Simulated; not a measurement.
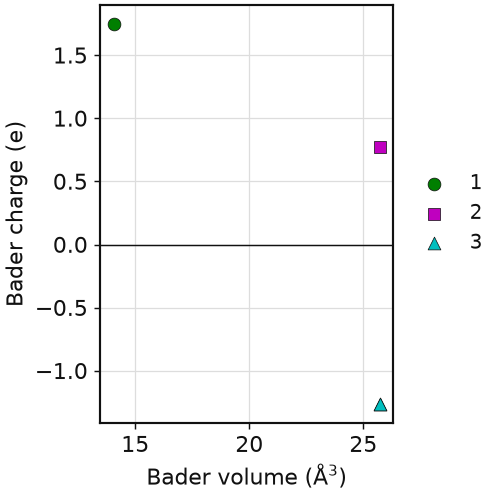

Bader charges of the atoms (positive: electrons lost), against the volumes of their basins.

Calculation on RbGdS₂, space group R-3m, 4 atoms in the cell, a structure borrowed from another compound; a = 3.85 Å, b = 3.85 Å, c = 7.43 Å, α = 74.97°, β = 105.03°, γ = 120.00°.

Computed with an electronic-structure code: DFT with r2SCAN, PAW plane waves, spin-orbit coupling, 6×6×6 k mesh, 500 eV cutoff.

Question: Which number is which element?

Answer: 1 is Gd; 2 is Rb; 3 is S. The Bader charges are Gd +1.75 e, Rb +0.77 e and S −1.26 e.

The run is magnetic, with a net spin moment of 7.0 μB a cell, so time reversal doesn't pair the spinor levels. The structure was built from a prototype or by substitution, so it need not be a known phase. The atoms aren't at rest in this cell (largest force 4.3 eV/Å), so the relaxed material can differ. The cell is at 25 GPa in this functional.

The run behind this (4 atoms in its input) took 2.3 min (wall time) on 2 threads (processor not recorded). The program was a development build.
